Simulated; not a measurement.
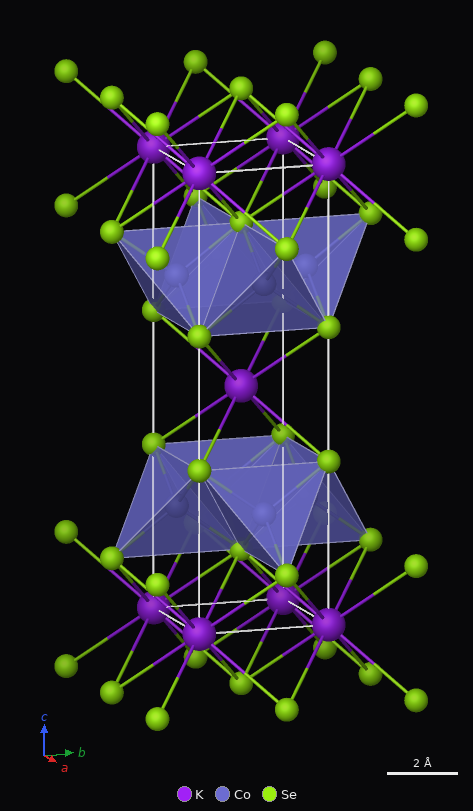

A polyhedral rendering, viewed slightly off an axis. The frame is the conventional unit cell; atoms at its boundary are shown with their periodic copies. Some neighbours outside the box are added. Cell: a = 3.95 Å, b = 3.95 Å, c = 13.54 Å, α = 90.00°, β = 90.00°, γ = 90.00°.

The geometry is that of a generated cell, made by putting these elements into a known structure type (the compound may or may not exist in this form), without relaxation. It was the input of a calculation with the program.

**Give a description of the structure.**

Formula: KCo2Se2. The structure has I4/mmm (No. 139) symmetry and a body-centred tetragonal lattice. Prototype: ThCr₂Si₂ type. One cell contains 2 K, 4 Co, 4 Se, 10 atoms in all. The polyhedra are CoSe4 tetrahedra; they share corners and edges. The neighbours of K are eight Se in a cubic arrangement at about 3.4 Å. Each Co atom is coordinated by four Se in a tetrahedral arrangement at about 2.4 Å. Se is coordinated by four K and four Co (about 3.4 Å to K, 2.4 Å to Co).

All computed values are from the program, DFT, PAW plane waves, PBE, spin-orbit. Settings: plane waves up to 420 eV, k-points about 0.33 Å⁻¹ apart, Fermi-Dirac smearing of 0.1 eV, spinor wavefunctions.

**Which atoms carry magnetic moments in this run, and how do they order?**

The state reached is ferromagnetic. Sizes: Co 1.5 μB; net moment 3.5 μB in the run's cell of 5 atoms.

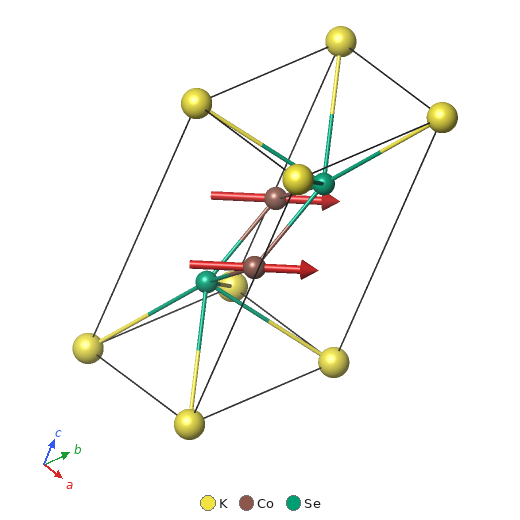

Site moments above 0.25 μB as arrows, small induced ones on non-metal atoms left out (red along the largest or up, blue against, purple across). The run's cell of 5 atoms is drawn, so axes and origin can differ from the first picture.

**What is the electronic character?**

No gap: in this calculation bands cross the Fermi level.

**Give the Bader charge of each element.**

K +0.79 e; Co +0.39 e; Se -0.79 e.

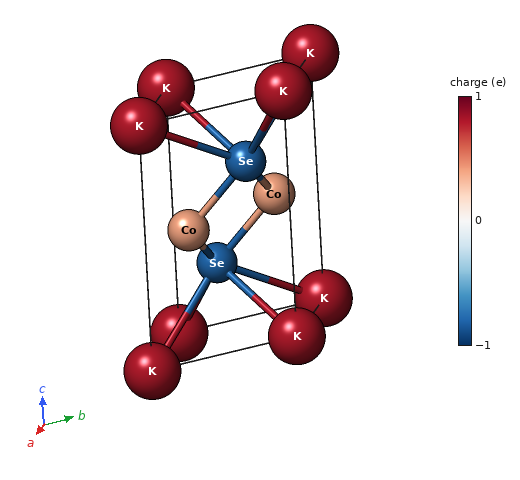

The atoms coloured by those charges. The run's cell of 5 atoms is drawn, so axes and origin can differ from the first picture.

**Is the structure relaxed at this level of theory?**

No. The largest force is 0.46 eV/Å, on Se. The pressure is -2.3 GPa, so the cell would contract.

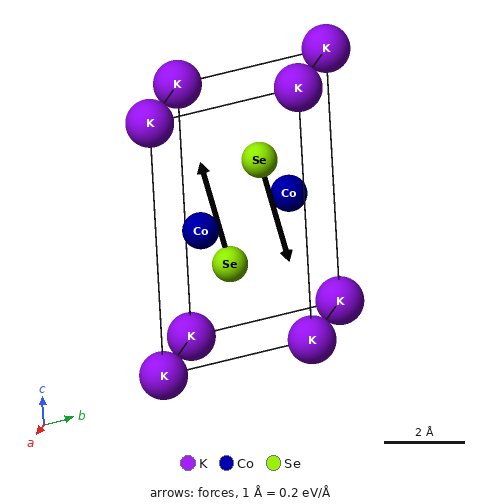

The forces as arrows. The run's cell of 5 atoms is drawn, so axes and origin can differ from the first picture.

The run behind this (5 atoms in its input) needed 2.2 min of wall time on 2 threads (processor not recorded). The program was a development build.
